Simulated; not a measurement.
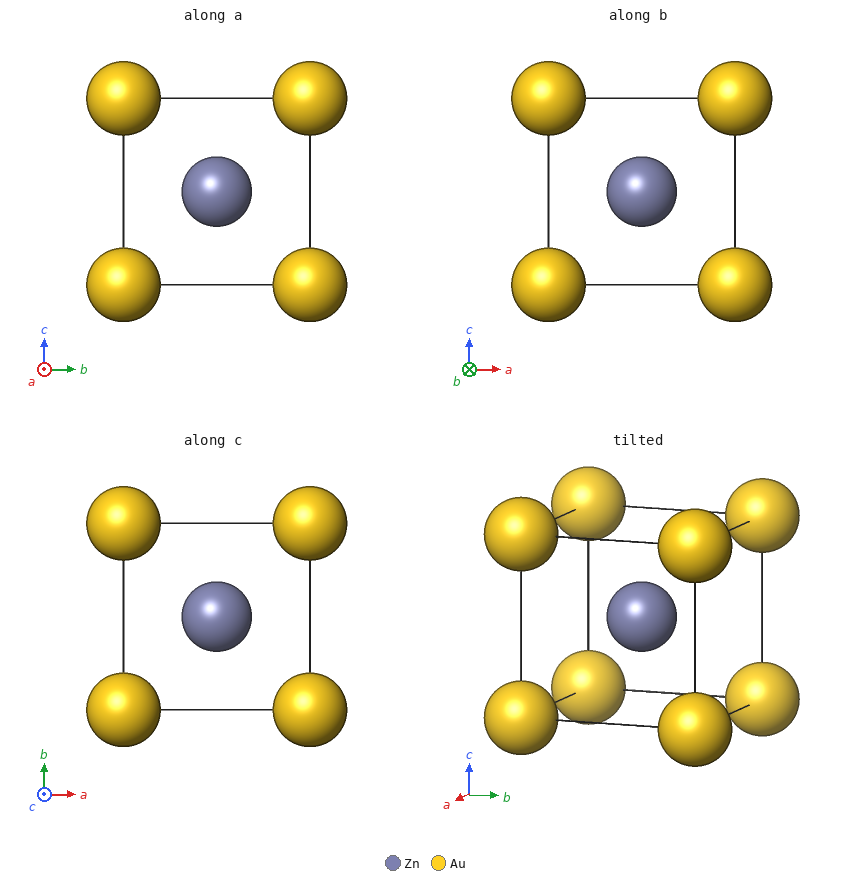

Shown here is a spheres-only view of the crystal, taken along the a axis, along the b axis, along the c axis and slightly off an axis. The conventional unit cell is outlined; an atom on or near a face, edge or corner is repeated at each equivalent position.

Lattice parameters: a = 3.2138 Å, b = 3.2138 Å, c = 3.2138 Å, α = 90.000°, β = 90.000°, γ = 90.000°.

**Set out the cell and atoms as a CIF in P1 with every atom of the cell.**

```cif
data_structure
_symmetry_space_group_name_H-M 'P 1'
_symmetry_Int_Tables_number 1
_cell_length_a 3.2138
_cell_length_b 3.2138
_cell_length_c 3.2138
_cell_angle_alpha 90.000
_cell_angle_beta 90.000
_cell_angle_gamma 90.000
_cell_volume 33.19
loop_
_atom_site_label
_atom_site_type_symbol
_atom_site_fract_x
_atom_site_fract_y
_atom_site_fract_z
_atom_site_occupancy
Zn1 Zn 0.5000 0.5000 0.5000 1
Au1 Au 0.0000 0.0000 0.0000 1
```

The structure is a generated cell, made by putting these elements into a known structure type (the compound may or may not exist in this form); no relaxation was done. It was run through an electronic-structure code as a DFT input.

At this level of theory the cell isn't at rest (stretched, at -8 GPa), so its distances can differ from those at equilibrium, the more so the softer the solid.

Timing: the run behind this (2 atoms in its input) took 18 s (wall time) on one thread (processor not recorded). The program was a development build.
